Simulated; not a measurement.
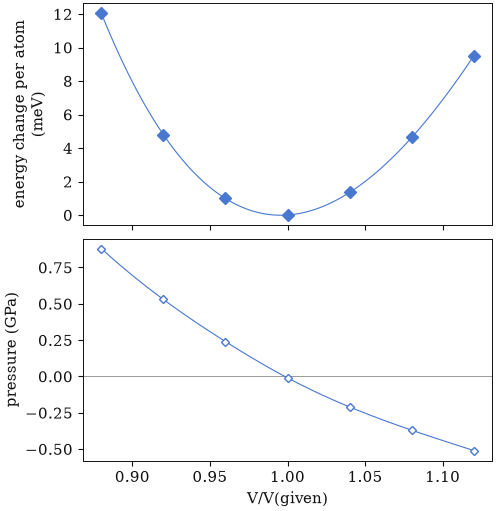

The picture above shows the energy change per atom and pressure against V/V(given) for Na, space group Pm-3m (No. 221).

The given structure:
```yaml
crystal:
  lattice:
    - [3.48898, 0.00000, 0.00000]
    - [0.00000, 3.48898, 0.00000]
    - [0.00000, 0.00000, 3.48898]
  atoms:
    - { symbol: Na, position: [0.00000, 0.00000, 0.00000] }
```

Calculation: plane-wave DFT, scalar-relativistic PAW made under PBE with cores redone for the functional, no dispersion; the given relaxed cell is scaled uniformly, energy at zero smearing counts from the unscaled cell, pressure at the given Fermi-Dirac smearing is positive in compression. Level: RPBE, no spin polarisation.

```tsv
setting	value
wave cutoff	420 eV
smearing width	0.1 eV
k mesh	10×10×10
```

V(given) is 42.47 Å³/atom.

What equilibrium volume and bulk modulus follow from the curve?

A third-order Birch–Murnaghan fit gives V0 = 42.29 Å³/atom, B0 = 5.57 GPa and B′ = 3.7.

Read off the course of the pressure.

It falls from 0.88 GPa at V/V(given) 0.88 to −0.51 GPa at 1.12, and changes sign near 1.00.

The computed values:

```tsv
V/V(given)	energy change per atom (meV)	pressure (GPa)
0.88	12.04	0.88
0.92	4.80	0.53
0.96	0.99	0.24
1.00	0.00	-0.01
1.04	1.35	-0.21
1.08	4.63	-0.37
1.12	9.50	-0.51
```

Timing: 7 timed runs behind this (RPBE equation of state) took 0.53 to 0.72 s of wall time each (median 0.57 s), on 2 threads (processor not recorded). The program was a development build.
